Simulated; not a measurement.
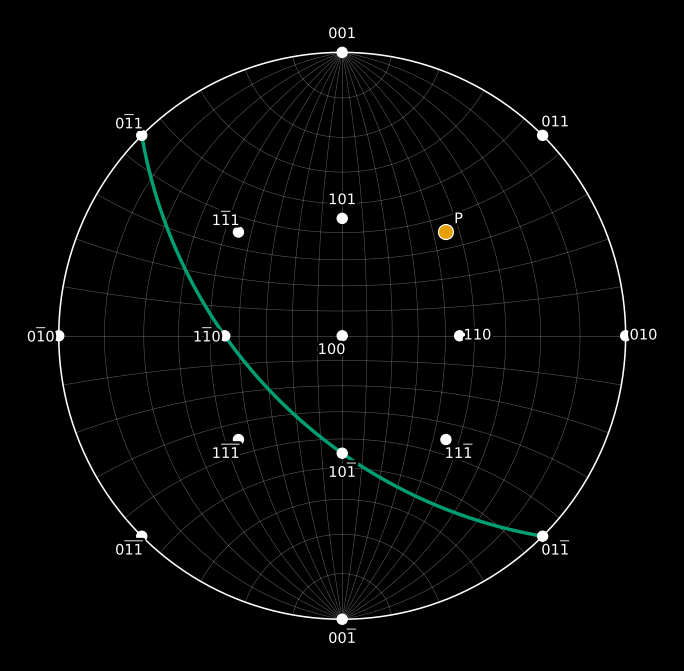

Stereographic projection of plane normals (upper hemisphere) centred on (1 0 0). Crystal: CuO, the geometry relaxed with DFT, PAW plane waves, pbe+U, spin-orbit; the starting structure was generated, so it need not be a known form of this composition. Geometry calculated from the standardised cell; symmetry tolerance 0.002 Å.

a = 4.557 Å, b = 4.557 Å, c = 4.557 Å, α = 90.00°, β = 90.00°, γ = 90.00°.

### Index the pole marked P.

P is (1 1 1), 54.7° from the centre.

### Which zone does the coloured great circle trace?

The zone [1 1 1]: its poles satisfy h + k + l = 0.

### What is the angle between the normals of (1 0 −1) and (1 0 0), and what are their d_hkl = 1/|g|?

45.0°; d = 3.222 Å and 4.557 Å.

The run behind this (2 atoms in its input) needed 4.8 min of wall time on 2 threads of AMD EPYC 7R43 (Zen 3), with a peak memory of 0.76 GiB. The host was shared, so the time is rough. The program was a development build.
